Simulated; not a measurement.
```xyz
16
Lattice="-6.2283 6.2226 0.1104 -6.2284 0.1103 6.2228 -0.0926 6.2406 6.2407" Properties=species:S:1:pos:R:3 pbc="T T T"
Se   -9.3959    9.3211    9.3211
Se   -6.1820    6.2854    9.3430
Se   -6.1832    9.3415    6.2860
Se   -9.3494    6.1998    6.2013
Se   -3.1667    6.1539    6.1549
Se   -6.1372    3.1652    6.2223
Se   -6.1355    6.2219    3.1665
Se   -3.1209    3.0342    3.0340
Sn   -3.2274    3.2042    0.1496
Sn   -3.2283    0.1488    3.2057
Sn   -3.2736    6.3259    3.2704
Sn   -3.2733    3.2696    6.3263
Pb   -0.0592    0.0497    0.0505
Pb   -0.1047    3.1707    3.1718
Pb   -6.2870    3.2165    3.2172
Pb   -6.3329    6.3374    6.3382
```

Space group Pm; a generated structure, not necessarily the stable one.

Computed with an electronic-structure code, DFT PBE, scalar-relativistic, plane waves, PAW.

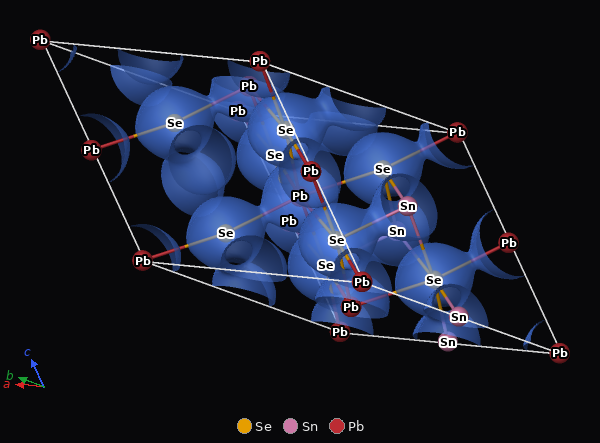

SnPbSe2. Isosurface of the valence pseudo-density at 0.2 e/Å³ (blue), seen at an oblique angle. Sticks mark near contacts.

Core electrons are frozen (PAW), and the valence fields are smoothed inside the atomic spheres.

> What does this surface tell about the bonding?

At this value the density is joined into sheets; it holds about 90 % of the electrons treated as valence (semicore included). It bridges the sampled Sn–Se (2.86 Å) and Pb–Se (3.01 Å) contacts, where the density stays above the isovalue. It is pinched off along the sampled Pb–Se (3.18 Å) and Sn–Se (3.30 Å) contacts. On the grid the lowest density along these lines, outside the cores, is 0.29 e/Å³ (Sn–Se, 2.86 Å), 0.23 e/Å³ (Pb–Se, 3.01 Å), 0.17 e/Å³ (Pb–Se, 3.18 Å) and 0.14 e/Å³ (Sn–Se, 3.30 Å).

Cost: the PBE single point behind this (16 atoms in its input) took 96 s of wall time on 4 threads of Intel Xeon 6975P-C (Granite Rapids), with a peak memory of 3.3 GiB. Command: `dft run input.yaml --threads 4 --pin off --max-ram 9216MiB --backend cpu --events-out ev --progress --plain --runs-dir out`. The host was shared with other jobs. The program was a development build.
